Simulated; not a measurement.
System: Pb, space group Fm-3m (No. 225) (one of a set of cubic test structures, which need not be the stable phase).

One of the inputs:
```
crystal:
  lattice:
    - [0.0, 2.498120296774, 2.498120296774]
    - [2.498120296774, 0.0, 2.498120296774]
    - [2.498120296774, 2.498120296774, 0.0]
  atoms:
    - { symbol: Pb, position: [0.0, 0.0, 0.0] }
kpoints:
  mp_grid: { grid: [6, 6, 6] }
hamiltonian:
  xc: hse06
  pseudopotentials: { kind: paw, source: dft }
scf:
  occupations: { method: fermi_dirac, width: 0.1 }
  convergence: { dr2_threshold: "1e-10 eV" }
  exx: { energy_threshold: "1e-8 eV", singularity: regularized }
output:
  forces: true
  stress: true
  eigenvalues: true
```

Launched with:
```bash
dft run input.yaml --threads 2
```

Calculation (development build): equation of state of a cubic crystal from periodic Kohn-Sham density functional theory without spin, third-order Birch-Murnaghan fit to the free energies; pressure corrected for the finite basis. Level: HSE06, no spin-orbit coupling.

structure type fcc; atoms in cell 1; space group number 225; lattice centring face-centred primitive; k mesh 6×6×6; occupation method Fermi–Dirac; occupation width 0.1 eV; wave cutoff 580 eV; datasets hand-made PAW; density tolerance 1e-10 eV; bands 15; density cutoff ratio 4; search for lower states default; exchange singularity regularized.

What does the calculation give for the energy above the lowest point against volume? The volume takes the values 29.27, 30.23, 31.18, 32.13, 33.09 Å³/atom.

A third-order Birch–Murnaghan fit gives V0 = 31.87 Å³/atom, B0 = 39.3 GPa and B′ = 4.9. The energy above the lowest point is 30.5 meV/atom at volume 29.27 Å³/atom and 5.0 meV/atom at 33.09 Å³/atom; the lowest computed point is at volume 32.13 Å³/atom (0.0 meV/atom), and no other minimum shows among the points.

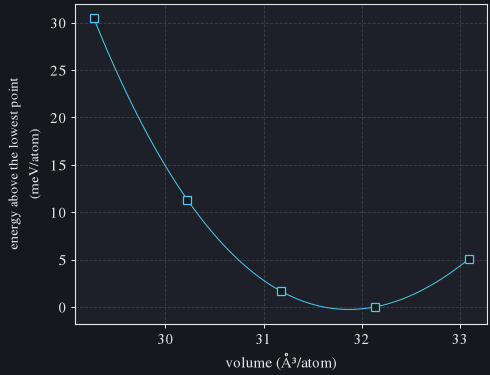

Keep in mind: modest k-mesh, values are not fully converged in k; no spin-orbit coupling with 6p elements.
